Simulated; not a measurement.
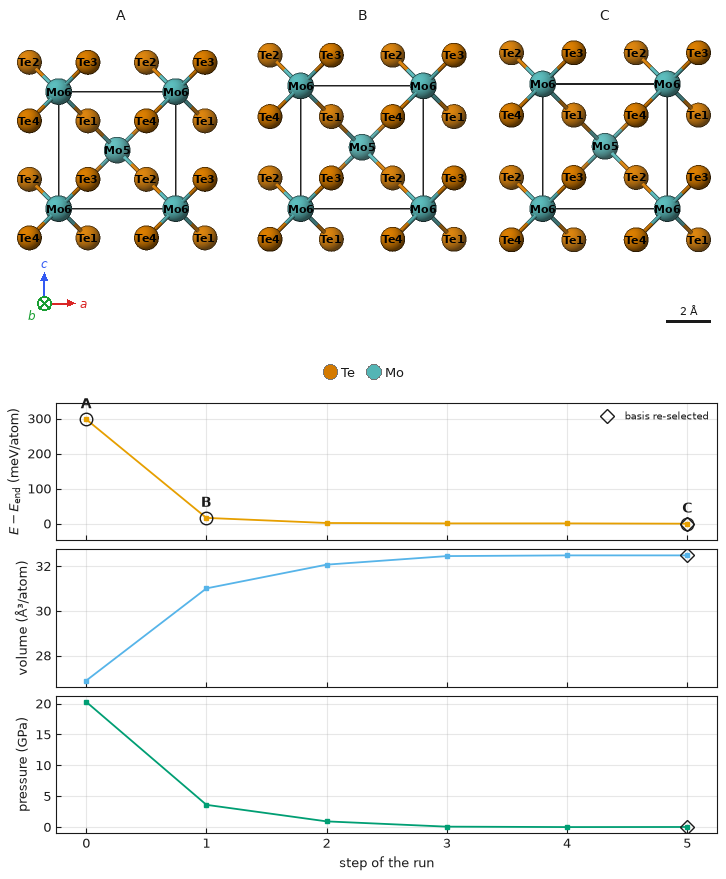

Frames of a relaxation of a crystal of Te2Mo (built on the Cu2O-224 type type), marked on the history of the run. Style: ball-and-stick. Shown: the cell of the calculation, along the b axis.

Computed with DFT, PBEsol, plane waves, PAW.

Input
```yaml
crystal:
  lattice:
    - [5.44327541, 0.0, 0.0]
    - [0.0, 5.44327541, 0.0]
    - [0.0, 0.0, 5.44327541]
  atoms:
    - { symbol: Te, position: [0.25, 0.25, 0.75] }
    - { symbol: Te, position: [0.75, 0.25, 0.25] }
    - { symbol: Te, position: [0.25, 0.75, 0.25] }
    - { symbol: Te, position: [0.75, 0.75, 0.75] }
    - { symbol: Mo, position: [0.5, 0.5, 0.5] }
    - { symbol: Mo, position: [0.0, 0.0, 0.0] }
kpoints:
  mp_grid: { grid: [4, 4, 4] }
hamiltonian:
  xc: pbesol
scf:
  occupations: { method: fermi_dirac, width: 0.03 }
relax:
  f_tol: 0.01
  cell: {}
  max_steps: 120
output:
  write_density: true
  write_potential: true
  elf: true
  volumetric_format: npy
```

Run as
```bash
dft run input.yaml --threads 2 --pin off --max-ram 20275MiB --backend cpu --events-out ev --progress --plain --runs-dir out
```

> What happens along the run?

Over 4 accepted moves (5 points after the start) the energy falls by 298 meV per atom. All forces vanish by symmetry, so only the cell relaxes. Pressure: 20.29 GPa at the start and 0.01 GPa at the end. At 1 point the geometry stayed and the basis and grid were re-selected for the new cell (energy shift of 0.8 meV per atom at most each time). No atom moves by more than 0.005 Å relative to the cell. Cell: a = b = c 5.443 → 5.798 Å (+6.5 %). Volume +20.8 %. Some distances before and after: Te1–Mo5 2.357 → 2.511 Å. The space group stays Pn-3m (No. 224). Cost: 11 s on 2 threads of AMD EPYC 7R13 Processor (Zen 3), with other jobs on the host, peak memory 0.73 GiB. Energy changes below include the shifts from bases selected anew. From step 0 to 1: volume +15.3 %, energy −281 meV per atom. From step 1 to 5: volume +4.8 %, energy −16.5 meV per atom.
